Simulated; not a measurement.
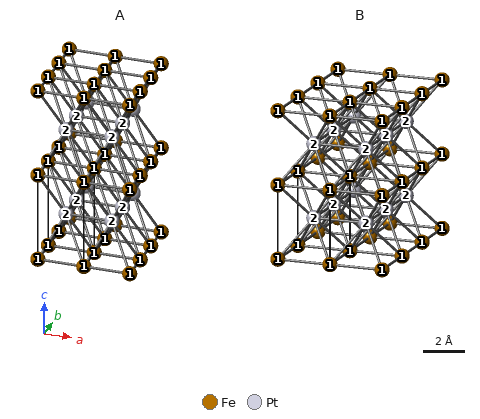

Two geometries of crystalline FePt (a generated structure, set up in Cmmm) (coarse preliminary run), drawn at one scale. One is the start of a relaxation, the other its converged end. A ball-and-stick model of the cell of the calculation, repeated 2 × 3 × 2 with one cell outlined, seen slightly off an axis.

All numbers below come from DFT PBE, scalar-relativistic, plane waves, PAW. Set-up: plane-wave cutoff 420 eV; k-point mesh 8 × 8 × 4; occupations gaussian; smearing width 0.1 eV; collinear spin; cell and atoms relaxed; force threshold 0.04 eV/Å; at most 70 steps.

Q: Which geometry has the lower energy?

A: Structure B is the relaxed one. The atoms keep their places relative to the cell (all moves are under 0.005 Å). Cell: a = b 2.612 → 2.726 Å (+4.4 %), c 4.265 → 3.763 Å (−11.8 %), γ 109.5° → 90.0°. Volume +2.0 %. Near-neighbour distances that change, for instance: Fe1–Pt2 3.016 → 2.694 Å, Fe1–Fe1 2.612 → 2.726 Å, Pt2–Pt2 2.612 → 2.726 Å, Fe1–Pt2 (another image) 2.612 → 2.694 Å. The space group (tolerance 0.01 Å) goes from Cmmm (No. 65) to P4/mmm (No. 123). After 9 accepted moves (12 points after the start) the energy has fallen by 0.472 eV per cell of the calculation. All forces vanish by symmetry, so only the cell relaxes. The pressure goes from 10.92 to 0.02 GPa. The line search rejected the trial step at point 9 of the run, counted from 0. At 2 points the geometry stayed and the basis and grid were re-selected for the new cell (energy shift of 55.6 meV per cell of the calculation at most each time).

Time and hardware: the PBE cell relaxation behind this (2 atoms in its input) took 44 s on one thread of Intel Xeon Platinum 8488C (Sapphire Rapids), with a peak memory of 0.41 GiB. Command: `dft run input.yaml --threads 1 --pin off --max-ram 2560MiB --backend cpu --events-out ev --progress --plain --runs-dir out`. The host was shared, and the program was a development build.
